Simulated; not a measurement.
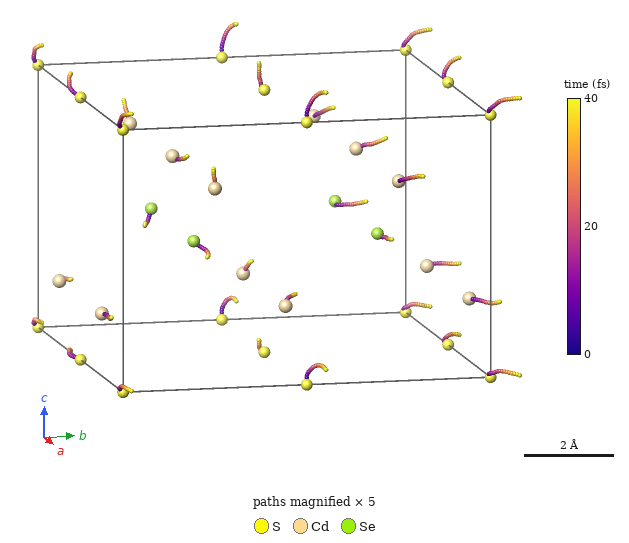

Molecular dynamics of a 16-atom cell of Cd2SeS, 40 fs long. Dots mark each atom's position at evenly spaced times, coloured by time; spheres stand at the starting positions. The excursions are magnified 5 times. Seen slightly off an axis in the simulation cell.

The calculation used DFT, PBE, plane waves, PAW. Set-up: plane-wave cutoff 420 eV; k-point mesh 2 × 2 × 2; Fermi-Dirac smearing 0.039 eV; Langevin thermostat and barostat (NPT); set temperature 450 K; time step 2 fs.

**How do the atoms move?**

Root-mean-square distances from the starting positions over the second half, with the common drift of all atoms taken out: S 0.10 Å, Se 0.09 Å, Cd 0.08 Å. The run lasts only 40 fs, too short to tell vibration from diffusion. Over the second half the temperature averages 218 K (spread ±12 K). That is still far from the set 450 K: the thermostat hasn't settled it within this run. The potential energy is still drifting at the end, so the run hasn't reached equilibrium. The potential energy in the second half lies on average 18.0 meV per atom above the first frame. The mean pressure there is 0.6 GPa. The volume ends +3.4 % from the start.

The run took 4.3 min on 4 threads of Intel(R) Xeon(R) Processor @ 2.50GHz (Skylake/Cascade Lake) (shared host), peak memory 1.9 GiB.
